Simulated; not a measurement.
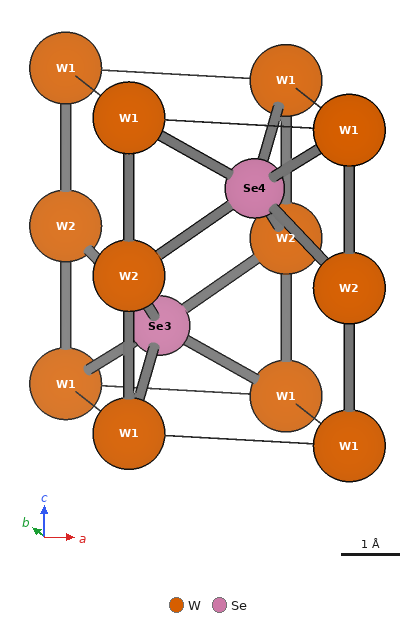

**Figure 1.** The structure (ball-and-stick view of the cell of the calculation, seen slightly off an axis; atoms are numbered from 1 in the order of the input). Near neighbours in the crystal (not all of them lie inside the picture): W has 6 Se at 2.70 Å and 2 W at 2.84 Å; Se has 6 W at 2.70 Å.

# What a change does: single-point calculation on WSe

System: WSe (P6₃/mmc, 4 atoms in the cell).
Method of the first run: DFT PBE, scalar-relativistic, plane waves, PAW, spin-polarised.

The structure was made by swapping elements on the sites of another compound; it need not be a known phase. Text and figures count atoms from 1; the logs count them from 0 in places.

## Input, the first run
```yaml
crystal:
  lattice:
    - [3.9749993495, 0.0, 0.0]
    - [-1.9874996747, 3.4424504167, 0.0]
    - [0.0, 0.0, 5.6785709755]
  atoms:
    - { symbol: W, position: [0.0, 0.0, 0.0] }
    - { symbol: W, position: [0.0, 0.0, 0.5] }
    - { symbol: Se, position: [0.3333333333, 0.6666666667, 0.25] }
    - { symbol: Se, position: [0.6666666667, 0.3333333333, 0.75] }
basis:
  ecutwfc: 420
kpoints:
  mp_grid: { grid: [6, 6, 4] }
hamiltonian:
  xc: pbe
scf:
  occupations: { method: gaussian, width: 0.1 }
  lower_state_search: "off"
output:
  forces: true
  stress: true
  eigenvalues: true
  populations: true
magnetization:
  spin_polarized: true
```

Command:
```bash
dft run input.yaml --threads 1 --pin off --max-ram 2560MiB --backend cpu --events-out ev --progress --plain --runs-dir out
```

Hardware: 1 thread of Intel Xeon @ 2.50GHz (Skylake/Cascade Lake), 189 GiB of memory available, shared host.

## Output, shortened to warnings, some set-up lines, iterations and results (the first run)
```
Basis set: ecut = 420 eV, 1543 PW (Γ), exchange–correlation on 54×54×80 points (8 copies of the dense FFT grid, shifted against one another)
Symmetry: 24 space group operations
k-points: 21 of 144
Initial density: superposition of atomic densities (chi_scale 0.1, normalization cell, long waves kept (reshape's long-wave potential 0.00 eV rms))
[...]
SCF iter   1: F=—  HF=-31705.398037 eV  |F-HF|=—  |Δ(HF+E_count)|=         —  Δρ=2.05e-2 (↑2.05e-2 ↓2.05e-2)  dr2=1.48e0  dr2_m=0.00e0  M=0.000 μB ∫|m|=0.000 μB  β_m=0.30  …
SCF iter   2: F=—  HF=-31700.737585 eV  |F-HF|=—  |Δ(HF+E_count)|=    4.66e0  Δρ=6.95e-2 (↑6.95e-2 ↓6.02e-2)  dr2=8.54e-1  dr2_m=2.90e0  M=6.109 μB ∫|m|=6.123 μB  …
SCF iter   3: F=—  HF=-31704.516194 eV  |F-HF|=—  |Δ(HF+E_count)|=         —  Δρ=3.18e-2 (↑2.81e-2 ↓3.18e-2)  dr2=7.85e-1  dr2_m=4.94e-1  M=3.227 μB ∫|m|=3.368 μB  β_m=0.30  …
SCF iter   4: F=—  HF=-31704.638189 eV  |F-HF|=—  |Δ(HF+E_count)|=   1.22e-1  Δρ=2.50e-2 (↑2.26e-2 ↓2.50e-2)  dr2=4.33e-1  dr2_m=3.17e-1  M=2.989 μB ∫|m|=3.132 μB  β_m=0.63  …
SCF iter   5: F=—  HF=-31704.903436 eV  |F-HF|=—  |Δ(HF+E_count)|=   2.65e-1  Δρ=5.97e-3 (↑5.92e-3 ↓5.97e-3)  dr2=1.00e-2  dr2_m=2.26e-2  M=2.060 μB ∫|m|=2.171 μB  β_m=0.82  …
[... 7 lines ...]
SCF iter  13: F=—  HF=-31705.043062 eV  |F-HF|=—  |Δ(HF+E_count)|=   4.01e-5  Δρ=5.75e-5 (↑5.75e-5 ↓5.38e-5)  dr2=7.68e-7  dr2_m=1.97e-6  M=0.098 μB ∫|m|=0.099 μB  β_m=1.00  …
SCF iter  14: F=—  HF=-31705.043093 eV  |F-HF|=—  |Δ(HF+E_count)|=   3.08e-5  Δρ=2.13e-5 (↑1.58e-5 ↓2.13e-5)  dr2=7.46e-7  dr2_m=1.01e-7  M=0.023 μB ∫|m|=0.023 μB  β_m=1.00  …
SCF iter  15: F=—  HF=-31705.043095 eV  |F-HF|=—  |Δ(HF+E_count)|=         —  Δρ=5.51e-6 (↑5.51e-6 ↓5.51e-6)  dr2=7.43e-8  dr2_m=0.00e0  M=0.000 μB ∫|m|=0.000 μB  β_m=1.00  …
SCF iter  16: F=-31705.043095 eV  HF=-31705.043095 eV  |F-HF|=6.77e-10  |Δ(HF+E_count)|=   1.24e-8  Δρ=1.70e-6 (↑1.70e-6 ↓1.70e-6)  dr2=1.18e-8  dr2_m=0.00e0  M=0.000 μB …
SCF 1 converged in 16 iterations: F = -31705.043095 eV  dr2 = 1.18e-8
SCF converged after 16 iterations
Magnetization: 0.0000 μB (30.0000 up, 30.0000 down)
Absolute magnetization: 0.0000 μB (∫|ρ↑−ρ↓|)
Spin contamination: 0.0000 ħ² per cell (⟨S²⟩ above its minimum at these occupations)
Per-site moments (μB) at R_I (Å): [(0.0, 1.1131585009910558), (0.0, 1.1131585009910556), (0.0, 1.1131585009910558), (0.0, 1.1131585009910556)]
Free energy (F): -31705.043095 eV
Harris-Foulkes:  -31705.043095 eV  (|F-HF|=6.77e-10)
Internal energy: -31705.012477 eV  (E = F + TS)
E sigma→0 (E₀):  -31705.027786 eV
Entropy (-TS):   -0.030618 eV (-7.654 meV/atom)
Fermi energy:    15.639140 eV
--- Per-component energies (eV) ---
  E_band       = -943.808329
  E_kinetic    = 1135.555576
  E_local      = -5914.306702  (includes V_loc(G=0)·N_el)
  E_nonlocal   = -1181.993651
  E_hartree    = 2753.208230
  E_xc         = -738.276148
  E_vxc        = -669.170578  (∫ρ·V_xc dr)
  E_paw        = -20952.687140  (= ΣΔE_a)
  E_vpaw       = 179.695088  (= ΣTr[D̂ρ^β])
  E_aug_tail   = -0.001255  (compensation charges beyond the density's cutoff)
  E_ewald      = -6806.511388
  E_smearing   = -0.030618  (= −TS)
  E_closure    = 0.000000  (closes the sum)
  Σ components = -31705.043095   (vs F -31705.043095, Δ=0.00e0)
--- Forces (eV/Å), atoms counted from 1 ---
  atom   1  W      0.00000000     0.00000000     0.00000000
  atom   2  W      0.00000000     0.00000000     0.00000000
  atom   3  Se     0.00000000     0.00000000    -0.00000000
  atom   4  Se    -0.00000000    -0.00000000     0.00000000
  max |Σ_I F_I| component: 2.31e-18 eV/Å
--- Stress (GPa, compression-positive) ---
       -4.879054       0.000000      -0.000000
       -0.000000      -4.879054      -0.000000
       -0.000000      -0.000000     -20.142316
  P = ⅓ Tr σ = -9.9668 GPa (-99.668 kbar)
--- Löwdin populations: 4 sites ---
  site symbol       q [e]    m [muB]
     0      W     13.7848     0.0000
     1      W     13.7848     0.0000
     2     Se     16.0587     0.0000
     3     Se     16.0587     0.0000
  spilling = 0.005216 (of n_electrons = 60.000000)
```

For the second run the input was changed thus:
```diff
-  populations: true
-magnetization:
-  spin_polarized: true
```

Predict how the results change.

The energy is the same within 0.01 meV per atom. The SCF takes 7 iterations against 16. On the same kind of shared host the second run took about 0.37 times as long. The two runs start from different initial densities, which also moves the count.

## Output, shortened to warnings, some set-up lines, iterations and results (the second run)
```
Basis set: ecut = 420 eV, 1543 PW (Γ), exchange–correlation on 54×54×80 points (8 copies of the dense FFT grid, shifted against one another)
Symmetry: 24 space group operations
k-points: 21 of 144
Initial density: superposition of atomic densities (neutral atoms: chi_scale 0, normalization atom), corrected by the library's trained network
[...]
SCF iter   1: F=—  HF=-31705.045793 eV  |F-HF|=—  |Δ(HF+E_count)|=         —  Δρ=5.39e-3  dr2=1.90e-2  ethr=1.77e-3  ⟨swp⟩=5.3  Hψ=2912  notcnv=0
SCF iter   2: F=—  HF=-31705.044139 eV  |F-HF|=—  |Δ(HF+E_count)|=   1.65e-3  Δρ=3.25e-3  dr2=7.63e-3  ethr=3.17e-5  ⟨swp⟩=1.0  Hψ=924  notcnv=0
SCF iter   3: F=—  HF=-31705.043143 eV  |F-HF|=—  |Δ(HF+E_count)|=   9.97e-4  Δρ=4.80e-4  dr2=2.10e-4  ethr=1.27e-5  ⟨swp⟩=2.0  Hψ=956  notcnv=0
SCF iter   4: F=—  HF=-31705.043118 eV  |F-HF|=—  |Δ(HF+E_count)|=   2.41e-5  Δρ=2.31e-4  dr2=5.57e-5  ethr=3.50e-7  ⟨swp⟩=2.0  Hψ=1277  notcnv=0
SCF iter   5: F=—  HF=-31705.043087 eV  |F-HF|=—  |Δ(HF+E_count)|=   3.13e-5  Δρ=9.90e-5  dr2=9.15e-6  ethr=9.29e-8  ⟨swp⟩=2.0  Hψ=1250  notcnv=0
SCF iter   6: F=—  HF=-31705.043094 eV  |F-HF|=—  |Δ(HF+E_count)|=   6.50e-6  Δρ=3.20e-5  dr2=1.11e-6  ethr=1.53e-8  ⟨swp⟩=2.0  Hψ=1331  notcnv=0
SCF iter   7: F=-31705.043095 eV  HF=-31705.043094 eV  |F-HF|=5.79e-8  |Δ(HF+E_count)|=   7.91e-7  Δρ=9.32e-6  dr2=6.22e-8  ethr=1.67e-10  ⟨swp⟩=5.5  Hψ=3485  notcnv=0
SCF 1 converged in 7 iterations: F = -31705.043095 eV  dr2 = 6.22e-8
SCF converged after 7 iterations
Free energy (F): -31705.043095 eV
Harris-Foulkes:  -31705.043094 eV  (|F-HF|=5.79e-8)
Internal energy: -31705.012478 eV  (E = F + TS)
E sigma→0 (E₀):  -31705.027786 eV
Entropy (-TS):   -0.030617 eV (-7.654 meV/atom)
Fermi energy:    15.639142 eV
--- Per-component energies (eV) ---
  E_band       = -943.809265
  E_kinetic    = 1135.554931
  E_local      = -5914.305973  (includes V_loc(G=0)·N_el)
  E_nonlocal   = -1181.995428
  E_hartree    = 2753.208123
  E_xc         = -738.276131
  E_vxc        = -669.170562  (∫ρ·V_xc dr)
  E_paw        = -20952.685356  (= ΣΔE_a)
  E_vpaw       = 179.696298  (= ΣTr[D̂ρ^β])
  E_aug_tail   = -0.001255  (compensation charges beyond the density's cutoff)
  E_ewald      = -6806.511388
  E_smearing   = -0.030617  (= −TS)
  E_closure    = 0.000000  (closes the sum)
  Σ components = -31705.043095   (vs F -31705.043095, Δ=0.00e0)
--- Forces (eV/Å), atoms counted from 1 ---
  atom   1  W     -0.00000000     0.00000000    -0.00000000
  atom   2  W      0.00000000     0.00000000     0.00000000
  atom   3  Se     0.00000000     0.00000000    -0.00000000
  atom   4  Se    -0.00000000    -0.00000000     0.00000000
  max |Σ_I F_I| component: 1.73e-18 eV/Å
--- Stress (GPa, compression-positive) ---
       -4.878905       0.000000      -0.000000
        0.000000      -4.878905      -0.000000
       -0.000000      -0.000000     -20.141934
  P = ⅓ Tr σ = -9.9666 GPa (-99.666 kbar)
```

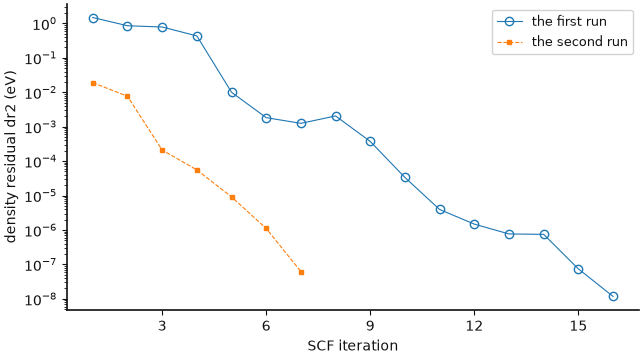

**Figure 2.** Convergence of the two runs: density residual dr2 against the SCF iteration. The first run takes 16 iterations in all, and the second run takes 7.

## The two runs side by side

| quantity | the first run | the second run |
| --- | --- | --- |
| outcome | converged | converged |
| free energy per atom (eV) | −7926.2608 | −7926.2608 |
| energy per atom, smearing taken to zero (eV) | −7926.2569 | −7926.2569 |
| gap on the mesh (eV) | 0.00 | 0.00 |
| net moment of the cell (μB) | 0.00 | – |
| absolute moment of the cell (μB) | 0.00 | – |
| pressure (GPa) | −9.97 | −9.97 |
| largest force (eV/Å) | 0.000 | 0.000 |
| SCF iterations | 16 | 7 |
| irreducible k-points | 21 | 21 |
| plane waves at Γ | 1543 | 1543 |
| wall time (shared host) | 28 s | 10 s |

For both runs: Spin–orbit coupling is left out, which matters for W. For the first run: Warnings: spin is on but no starting moments are given; no lower state was ruled out.
